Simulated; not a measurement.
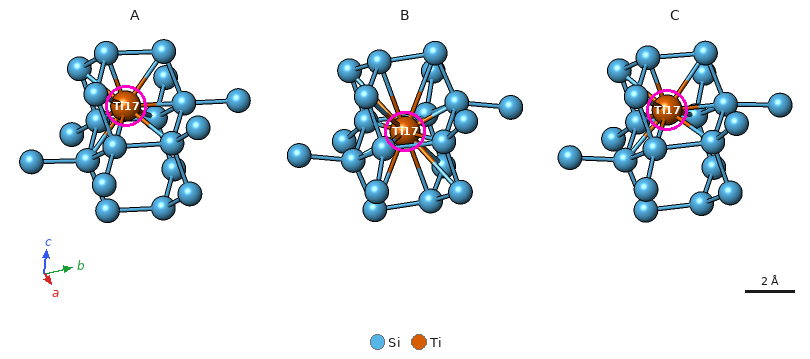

3 geometries from a converged minimum-energy path of Si with an interstitial Ti (17 atoms in the cell), shuffled. The picture is a ball-and-stick view of the atoms within 4.8 Å of the middle of the path, seen slightly off an axis. The moving atom is ringed, with any periodic copies. Bonds to atoms that aren't drawn are left out.

All numbers below come from an electronic-structure code, DFT PBE-D3(BJ), scalar-relativistic, plane waves, PAW. Settings: plane-wave cutoff 420 eV; k-point mesh 2 × 2 × 2; Gaussian smearing 0.05 eV; 5 movable images; climbing image; force threshold 0.05 eV/Å; iteration limit 34; starting path by image-dependent pair potential.

Question: Which frame is the transition state?

Answer: B. In order along the path, whose images run from 0 to 6: B (image 3, +1.71 eV), C (image 5, +0.12 eV), A (image 6, 0.00 eV). The Ti atom travels furthest, 2.34 Å from end to end, along [−1 −1 3], on a straight line. At the highest image its nearest neighbour (Si) is 2.43 Å away, against 2.43 Å at the start, and the surrounding atoms stand up to 0.36 Å off the mean of their end positions.

Limits of the set-up: the k-point mesh may be coarse for a cell with partly filled bands; the periodic images lie only 7.7 Å apart, so the values are limited by the cell's size.

The run took 8.5 min on 1 thread of Arm Neoverse V1 (shared host), peak memory 0.89 GiB.

PAW datasets: the set soft_1.
